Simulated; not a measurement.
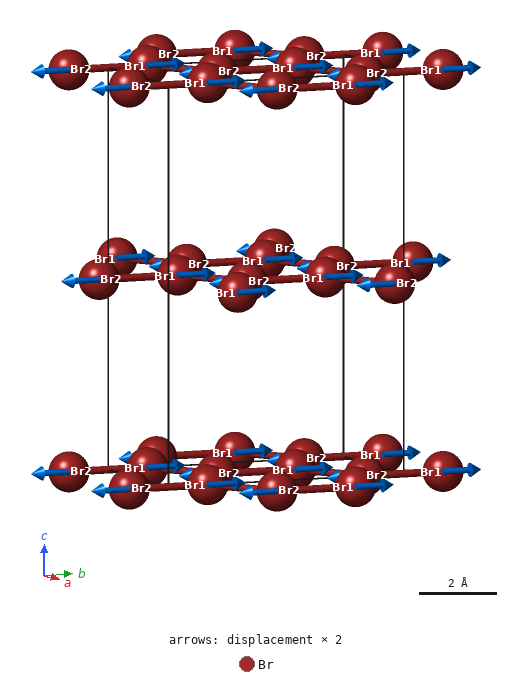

A relaxation of crystalline Br (built on the C_69 type) (coarse preliminary run). The starting structure is drawn; blue arrows show the displacements (the part carried along by the change of the cell is left out), 2 times their true length.

Style: ball-and-stick. Shown: the conventional cell (4 times the calculation's cell), slightly off an axis. Lengths and directions refer to the drawn axes.

Case: C type (Fmmm, No. 69).

Theory: DFT PBE, scalar-relativistic, plane waves, PAW. Settings: plane-wave cutoff 420 eV; k-point mesh 6 × 6 × 6; occupations gaussian; smearing width 0.1 eV; no spin polarisation; cell and atoms relaxed; force threshold 0.04 eV/Å; at most 70 steps.

> What did the optimiser do to the structure, and how much energy did it gain?

The energy falls by 2476 meV per atom in 20 accepted moves (23 points after the start). The largest force component goes from 0.00073 to 0.038 eV/Å. Pressure: 36.76 GPa at the start and 0.11 GPa at the end. The line search rejected the trial step at point 21 of the run, counted from 0. The SCF was repeated twice at an unchanged geometry on a basis and grid sized afresh for the cell, which shifted the energy by 30.7 meV per atom at most. The largest moves relative to the cell, 0.54 Å, are those of Br1 and Br2. Br2 goes along −b. Cell: a 3.865 → 5.075 Å (+31.3 %), b 6.694 → 8.986 Å (+34.2 %), c 10.537 → 7.492 Å (−28.9 %). Volume +25.3 %. Near-neighbour distances that change, for instance: Br1–Br2 2.232 → 4.083 Å, Br1–Br2 (another image) 2.231 → 2.570 Å. Near contacts open: Br1–Br2 (2.23 → 4.08 Å). Bond angles that change, for instance: Br2–Br1–Br2 120.0° → 161.6°. The space group stays Fmmm (No. 69).

Cost: the PBE cell relaxation behind this (2 atoms in its input) took 95 s on one thread (processor not recorded). The program was a development build.
